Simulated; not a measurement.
# ZnCdSe2: single-point calculation

ZnCdSe2 (P3m1, 4 atoms in the cell), computed with DFT, PBE, plane waves, PAW, no spin polarisation.

The structure was built on a prototype by a generator; it need not be a known phase. The geometry comes from this level: r2SCAN. Figures and captions count atoms from 1; the log counts them from 0 in places.

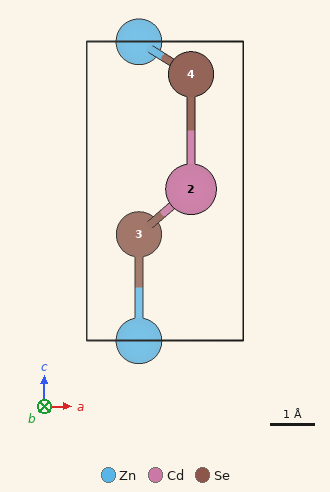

*The structure (ball-and-stick view of the cell of the calculation, along the b axis; atoms are numbered from 1 in the order of the input).*

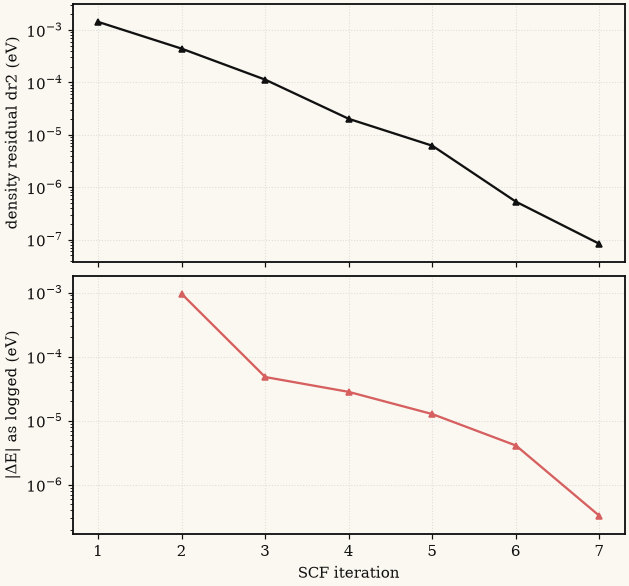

*Convergence of the self-consistent field: density residual dr2 and size of the energy change against the SCF iteration.*

The residual falls at every step.

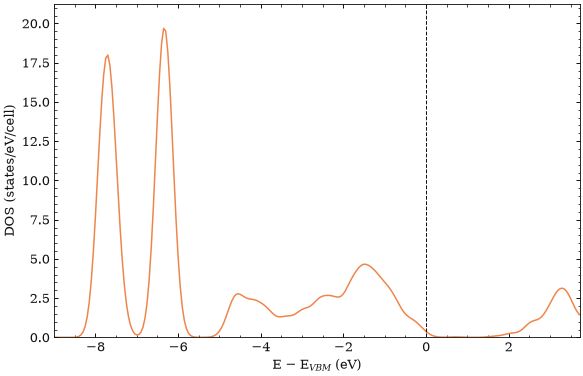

*Density of states (the curve is built from the levels of the k mesh with Gaussians 0.4 eV wide, which also blur the band edges), with energies from the valence-band top.*

There is a gap of 0.71 eV on the k-point mesh. Small ripples come from the finite k-point mesh.

These pictures come from the run below.

**The input**
```yaml
crystal:
  lattice:
    - [4.154343168, 0.0, 0.0]
    - [-2.077171584, 3.5977667196, 0.0]
    - [0.0, 0.0, 6.8821838119]
  atoms:
    - { symbol: Zn, position: [0.3333333333, 0.6666666667, -0.0011288023] }
    - { symbol: Cd, position: [0.6666666667, 0.3333333333, 0.5058625954] }
    - { symbol: Se, position: [0.3333333333, 0.6666666667, 0.3549225752] }
    - { symbol: Se, position: [0.6666666667, 0.3333333333, 0.8903436317] }
kpoints:
  mp_grid: { grid: [6, 6, 4] }
hamiltonian:
  xc: pbe
scf:
  occupations: { method: fixed }
  n_extra_bands: 5
output:
  forces: true
  stress: true
  eigenvalues: true
```

Command:
```bash
dft run input.yaml --threads 4 --pin off --max-ram 3686MiB --backend cpu --events-out ev --progress --plain --runs-dir out
```

**What the program printed**
```
scf.n_extra_bands = 5 over 32 filled bands (N_el = 64.0): the run solves 37 bands
Engine: dft, aarch64-unknown-linux-gnu
Pseudopotentials: kind: paw
Pseudopotential: Zn, paw, valence charge 12, recommended cutoff 420 eV (normal), Zn.paw
Pseudopotential: Cd, paw, valence charge 20, recommended cutoff 420 eV (normal), Cd.paw
Pseudopotential: Se, paw, valence charge 16, recommended cutoff 420 eV (normal), Se.paw
Functional definition: PBE
  parameter kappa = 0.804
  parameter beta = 0.06672455060314922
  exchange = pbe_x(kappa = kappa, mu = beta*pi^2/3)
  correlation = pbe_c(beta = beta)
Crystal: 4 atoms, lattice volume = 102.864 Å³
Basis set: ecut = 420 eV, 1985 PW (Γ), exchange–correlation on 60×60×96 points (8 copies of the dense FFT grid, shifted against one another)
Bands: 37, of which v1, the nominal top of the filled ones, is band 32 counted from 1 (31 counted from 0)
Symmetry: 6 space group operations
Space group: P3m1 (ITA 156), of the structure as read, at distance tolerance 4.7e-5 Å
k-points: 24 of 144 (time reversal used)
Non-local potential: Zn, projectors of the file, l = 0: 2, l = 1: 2, l = 2: 3, l = 3: 1
Non-local potential: Cd, projectors of the file, l = 0: 3, l = 1: 2, l = 2: 2, l = 3: 1
Non-local potential: Se, projectors of the file, l = 0: 2, l = 1: 2, l = 2: 3, l = 3: 1
PAW form: soft (Blöchl's): semilocal exchange-correlation on the pseudo side does not see the compensation charge
PAW one-centre angular grid: Zn, 590 points (default); XC on 64 Gauss nodes
PAW one-centre angular grid: Cd, 590 points (default); XC on 64 Gauss nodes
PAW one-centre angular grid: Se, 590 points (default); XC on 64 Gauss nodes
Initial density: superposition of atomic densities (neutral atoms: chi_scale 0, normalization atom), corrected by the library's trained network
Initial wavefunctions: pseudopotential atomic-orbital guess
Functional: x = pbe(κ = 0.804, μ = 0.2195149727645171), c = pbe(β = 0.06672455060314922)
SCF iter   1: F=—  HF=-22514.198702 eV  |F-HF|=—  |Δ(HF+E_count)|=         —  Δρ=8.14e-4  dr2=1.43e-3  ethr=1.77e-3  ⟨swp⟩=5.0  Hψ=2818  notcnv=0  defer=69
preconditioner: auto → Resta (q_TF=auto, 2.521 Å⁻¹)  ε∞=5.1  [insulator: Δε(μ)=0.694 eV  Ē_g=10.818 eV  n_scr=22 (ndim 8)  ℏωp=22.0 eV  f_vac=0.163  ε∞_Penn≈5.1]
SCF iter   2: F=—  HF=-22514.199654 eV  |F-HF|=—  |Δ(HF+E_count)|=   9.52e-4  Δρ=4.87e-4  dr2=4.41e-4  ethr=2.23e-6  ⟨swp⟩=2.1  Hψ=1800  notcnv=0  defer=72
SCF iter   3: F=—  HF=-22514.199702 eV  |F-HF|=—  |Δ(HF+E_count)|=   4.81e-5  Δρ=3.54e-4  dr2=1.13e-4  ethr=6.89e-7  ⟨swp⟩=2.0  Hψ=1289  notcnv=0  defer=72
SCF iter   4: F=—  HF=-22514.199674 eV  |F-HF|=—  |Δ(HF+E_count)|=   2.82e-5  Δρ=1.17e-4  dr2=2.02e-5  ethr=1.77e-7  ⟨swp⟩=2.0  Hψ=1128  notcnv=0  defer=55
SCF iter   5: F=—  HF=-22514.199661 eV  |F-HF|=—  |Δ(HF+E_count)|=   1.27e-5  Δρ=5.25e-5  dr2=6.20e-6  ethr=3.16e-8  ⟨swp⟩=2.1  Hψ=1167  notcnv=0  defer=25
SCF iter   6: F=—  HF=-22514.199665 eV  |F-HF|=—  |Δ(HF+E_count)|=   4.11e-6  Δρ=2.11e-5  dr2=5.31e-7  ethr=9.68e-9  ⟨swp⟩=2.0  Hψ=1296  notcnv=0  defer=25
SCF iter   7: F=-22514.199666 eV  HF=-22514.199666 eV  |F-HF|=1.25e-7  |Δ(HF+E_count)|=   3.28e-7  Δρ=8.80e-6  dr2=8.32e-8  ethr=1.56e-10  ⟨swp⟩=8.0  Hψ=4748  notcnv=0
SCF 1 converged in 7 iterations: F = -22514.199666 eV  dr2 = 8.32e-8
  greatest PAW one-centre occupation: 1.000 electrons in one spin orbital (limit 2), on the Cd atom at site 1 (counted from 0), in its partial waves of l = 0
SCF converged after 7 iterations
Free energy (F): -22514.199666 eV
Harris-Foulkes:  -22514.199666 eV  (|F-HF|=1.25e-7)
Internal energy: -22514.199666 eV  (E = F + TS)
E sigma→0 (E₀):  -22514.199666 eV
Fermi energy:    7.120784 eV
--- Per-component energies (eV) ---
  E_band       = -1278.768206
  E_kinetic    = 873.496531
  E_local      = -10862.023658  (includes V_loc(G=0)·N_el)
  E_nonlocal   = -543.435687
  E_hartree    = 5111.658566
  E_xc         = -522.207785
  E_vxc        = -469.780214  (∫ρ·V_xc dr)
  E_paw        = -9734.599165  (= ΣΔE_a)
  E_vpaw       = -500.352662  (= ΣTr[D̂ρ^β])
  E_aug_tail   = -0.001522  (compensation charges beyond the density's cutoff)
  E_ewald      = -6837.086944
  E_smearing   = -0.000000  (= −TS)
  E_closure    = -0.000000  (closes the sum)
  Σ components = -22514.199666   (vs F -22514.199666, Δ=0.00e0)
--- Forces (eV/Å), atoms counted from 1 ---
  atom   1  Zn    -0.00000000    -0.00000000    -0.03340855
  atom   2  Cd     0.00000000     0.00000000     0.02609339
  atom   3  Se    -0.00000000    -0.00000000     0.02460840
  atom   4  Se     0.00000000     0.00000000    -0.01725025
  max |Σ_I F_I| component: 4.30e-5 eV/Å
--- Stress (GPa, compression-positive) ---
        1.734794      -0.000000      -0.000000
       -0.000000       1.734794      -0.000000
       -0.000000      -0.000000       1.771550
  P = ⅓ Tr σ = 1.7470 GPa (17.470 kbar)
--- Band table (eV; the first three rows and the last of 24) ---
  k-point 0: bands = ["-94.5749", "-55.6465", "-55.6465", "-55.6412", "-39.8409", "-39.8409", "-39.8362", "-39.8346", "-39.8346", "-39.5650", "-39.5561", "-39.5561", "-39.5366", "-39.5366", "-5.8308", "-5.2202", "-0.8299", "-0.8299", "-0.6371", "-0.5121", "-0.5121", "0.6014", "0.6014", "0.8310", "0.8617", "0.8617", "2.2529", "6.1570", "6.1570", "6.8653", "7.1208", "7.1208", "7.8352", "9.4272", "12.7736", "12.7736", "12.9632"]
  k-point 1: bands = ["-94.5749", "-55.6465", "-55.6465", "-55.6412", "-39.8409", "-39.8409", "-39.8362", "-39.8346", "-39.8346", "-39.5649", "-39.5561", "-39.5561", "-39.5366", "-39.5366", "-5.7679", "-5.2926", "-0.8301", "-0.8301", "-0.6975", "-0.5129", "-0.5129", "0.6016", "0.6016", "0.7096", "0.8615", "0.8615", "2.8396", "5.6514", "6.2428", "6.2428", "7.0129", "7.0129", "8.7929", "9.6288", "12.5480", "12.8559", "12.8559"]
  k-point 2: bands = ["-94.5749", "-55.6465", "-55.6465", "-55.6412", "-39.8409", "-39.8409", "-39.8362", "-39.8346", "-39.8346", "-39.5649", "-39.5561", "-39.5561", "-39.5366", "-39.5366", "-5.6757", "-5.3944", "-0.8303", "-0.8303", "-0.7544", "-0.5136", "-0.5136", "0.6019", "0.6019", "0.6320", "0.8614", "0.8614", "4.0264", "4.2132", "6.3617", "6.3617", "6.8724", "6.8724", "9.1910", "10.0136", "12.3281", "12.9891", "12.9891"]
  k-point 23: bands = ["-94.5749", "-55.6469", "-55.6468", "-55.6411", "-39.8408", "-39.8408", "-39.8361", "-39.8347", "-39.8347", "-39.5649", "-39.5562", "-39.5561", "-39.5365", "-39.5365", "-5.1334", "-5.1023", "-0.7471", "-0.5875", "-0.5704", "-0.5220", "-0.2219", "0.6999", "0.7915", "0.8074", "0.8488", "1.0403", "2.3834", "2.9317", "4.1601", "4.6673", "5.7240", "5.8761", "10.6185", "10.8180", "12.5562", "13.1647", "13.1717"]
```

**Summary**

- outcome: converged
- space group (tolerance 0.01 Å): P3m1 (156)
- electrons treated: 64
- free energy: −22514.1997 eV
- Fermi energy: 7.121 eV
- gap on the k-point mesh: 0.71 eV
- pressure: 1.75 GPa
- largest force (length of the vector): 0.033 eV/Å
- hardware: 4 threads of an Arm (aarch64) CPU, shared host
- wall time: 2 s (CPU time 7.3 s)
- peak memory: 0.42 GiB
